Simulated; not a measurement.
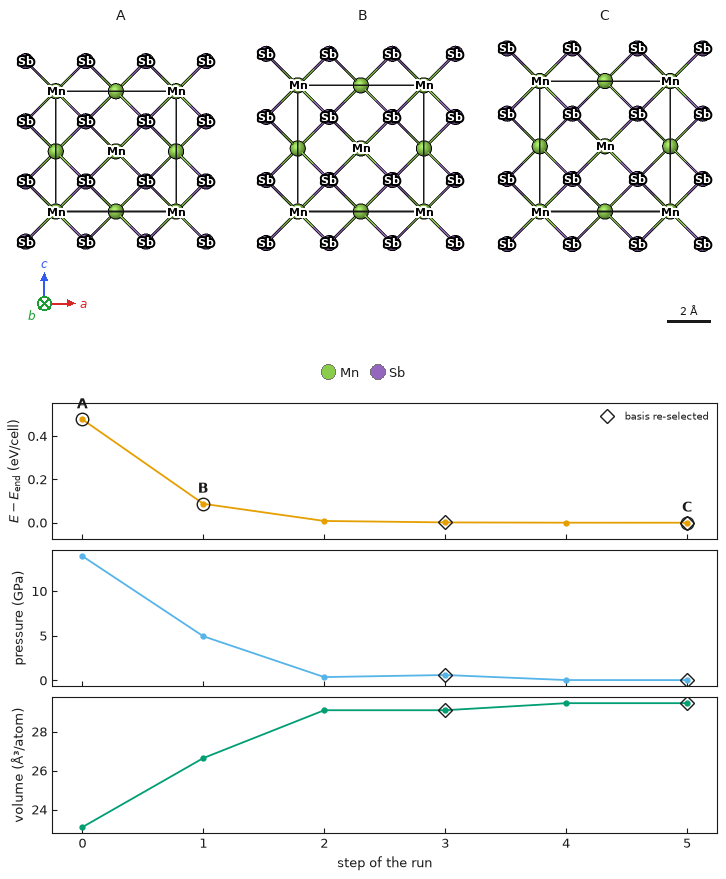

Frames of a relaxation of a crystal of MnSb (built on the zinc blende_216 type) (coarse preliminary run), marked on the history of the run. Style: ball-and-stick. Shown: the conventional cell (4 times the calculation's cell), along the b axis. Lengths and directions refer to the drawn axes.

Case: zinc blende type (F-43m, No. 216).

All numbers below come from DFT PBE, scalar-relativistic, plane waves, PAW.

The input:
```yaml
crystal:
  lattice:
    - [0.0, 2.8479931613, 2.8479931613]
    - [2.8479931613, 0.0, 2.8479931613]
    - [2.8479931613, 2.8479931613, 0.0]
  atoms:
    - { symbol: Mn, position: [0.0, 0.0, 0.0], spin: 3.37 }
    - { symbol: Sb, position: [0.75, 0.75, 0.75] }
basis:
  ecutwfc: 420
kpoints:
  mp_grid: { grid: [6, 6, 6] }
hamiltonian:
  xc: pbe
scf:
  occupations: { method: gaussian, width: 0.1 }
  lower_state_search: "off"
output:
  forces: true
  stress: true
  eigenvalues: true
  populations: true
magnetization:
  spin_polarized: true
relax:
  adjacent_minimum: "off"
  f_tol: 0.04
  max_steps: 70
  cell: { stress_tol: 0.4 }
```

Command:
```bash
dft run input.yaml --threads 1 --pin off --max-ram 2560MiB --backend cpu --events-out ev --progress --plain --runs-dir out
```

What happens along the run?

The atoms keep their places relative to the cell (all moves are under 0.005 Å). The drawn cell changes as follows: a = b = c 5.696 → 6.177 Å (+8.5 %); the volume changes by +27.6 %. Near-neighbour distances that change, for instance: Mn1–Sb2 2.466 → 2.675 Å. The space group stays F-43m (No. 216). Over 3 accepted moves (5 points after the start) the energy falls by 0.477 eV per cell of the calculation. All forces vanish by symmetry, so only the cell relaxes. Pressure: 13.92 GPa at the start and 0.04 GPa at the end. The SCF was repeated twice at an unchanged geometry on a basis and grid sized afresh for the cell, which shifted the energy by 6.7 meV per cell of the calculation at most. Cost: 24 s on 1 thread of Arm Neoverse V2, with other jobs on the host, peak memory 0.34 GiB. Energy changes below include the shifts from bases selected anew. From step 0 to 1: volume +15.3 %, energy −0.390 eV per cell of the calculation. From step 1 to 5: volume +10.6 %, energy −87.4 meV per cell of the calculation.
